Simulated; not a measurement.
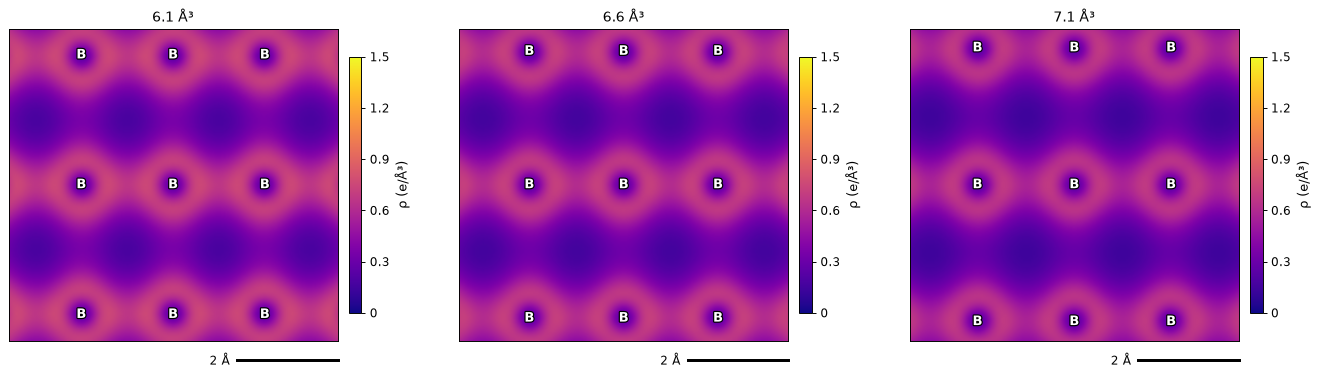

B. The valence electron density of cells scaled evenly to different volumes (given per atom above each panel), on the (110) plane of each (indices in the axes of the cell below), at one length scale and on one colour scale.

A generated structure, not necessarily the stable one; computed without spin polarisation.

Theory: DFT, PBEsol, plane waves (420 eV) with PAW, scalar-relativistic.

In a PAW calculation such maps are meaningful between the atoms, not at the nuclei.

The largest cell:

```cif
data_structure
_symmetry_space_group_name_H-M 'P 1'
_symmetry_Int_Tables_number 1
_cell_length_a 1.9485
_cell_length_b 1.9485
_cell_length_c 1.9485
_cell_angle_alpha 90.000
_cell_angle_beta 90.000
_cell_angle_gamma 90.000
_cell_volume 7.40
loop_
_atom_site_label
_atom_site_type_symbol
_atom_site_fract_x
_atom_site_fract_y
_atom_site_fract_z
_atom_site_occupancy
B1 B 0.00000 0.00000 0.00000 1
```

| volume (Å³/atom) | B–B contact in the plane (Å) | ρ at its midpoint (e/Å³) | pressure (GPa) | 
| --- | --- | --- | --- |
| 6.08 | 1.825 | 0.666 | 23.7 | 
| 6.61 | 1.876 | 0.612 | 0.2 | 
| 6.87 | 1.901 | ? | ? | 
| 7.13 | 1.925 | 0.566 | −16.0 | 
| 7.40 | 1.949 | 0.545 | −22.1 | 

What values belong in the row with question marks?

Over the known rows ln ρ falls by 1.62 per Å of B–B distance (a least-squares line), which gives 0.589 e/Å³ at 1.901 Å; the calculation gives 0.588 e/Å³. For the pressure, a straight line in volume between the neighbouring rows gives −7.9 GPa; the calculation gives −8.6, lower because pressure rises ever faster on compression.

Timing: 5 timed runs behind this (PBEsol equation of state) took 0.62 to 0.65 s of wall time each (median 0.63 s), on 2 threads of Arm Neoverse V2. Launch command: `dft run input.yaml --threads 2 --pin off --max-ram 5120MiB --backend cpu --events-out ev --progress --plain --runs-dir out`. The hosts were shared, and the program was a development build.
